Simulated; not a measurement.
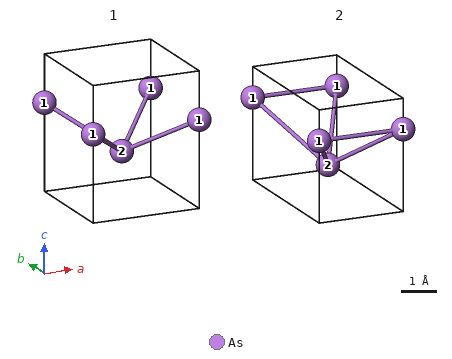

Two geometries of solid As (a generated structure, set up in Pmmn), drawn at one scale. One is the start of a relaxation, the other its converged end. Style: ball-and-stick. Shown: the cell of the calculation, from a free direction.

The calculation used an electronic-structure code, DFT PBE, scalar-relativistic, plane waves, PAW. Set-up: plane-wave cutoff 420 eV; k-point mesh 20 × 12 × 16; occupations gaussian; smearing width 0.1 eV; no spin polarisation; cell and atoms relaxed; force threshold 0.01 eV/Å; at most 80 steps.

Q: Which of the two is the end point?

A: Structure 1 is the relaxed one. The largest moves relative to the cell, 0.34 Å, are those of As1 and As2. As1 goes along −c. The drawn cell changes as follows: a 2.646 → 3.343 Å (+26.3 %), b 4.540 → 3.325 Å (−26.8 %), c 3.395 → 4.125 Å (+21.5 %); the volume changes by +12.4 %. Some distances before and after: As1–As1 4.540 → 3.325 Å, As1–As1 (another image) 2.646 → 3.343 Å, As1–As2 3.216 → 3.758 Å, As1–As2 (another image) 3.046 → 2.645 Å. The space group, which depends on the tolerance, stays Pmmn (No. 59). The energy falls by 0.459 eV per cell of the calculation in 15 accepted moves (19 points after the start). Largest force component: 0.027 eV/Å at the start, 0.00063 eV/Å at the end. The pressure goes from −0.62 to 0.00 GPa. The line search rejected the trial steps at points 7, 16 of the run, counted from 0. The SCF was repeated twice at an unchanged geometry on a basis and grid sized afresh for the cell, which shifted the energy by 49.8 meV per cell of the calculation at most.

Timing: the PBE cell relaxation behind this (2 atoms in its input) took 21 min on one thread of Arm Neoverse N1, with a peak memory of 0.9 GiB. Command: `dft run input.yaml --threads 1 --pin off --max-ram 2560MiB --backend cpu --events-out ev --progress --plain --runs-dir out`. The host was shared, and the program was a development build.
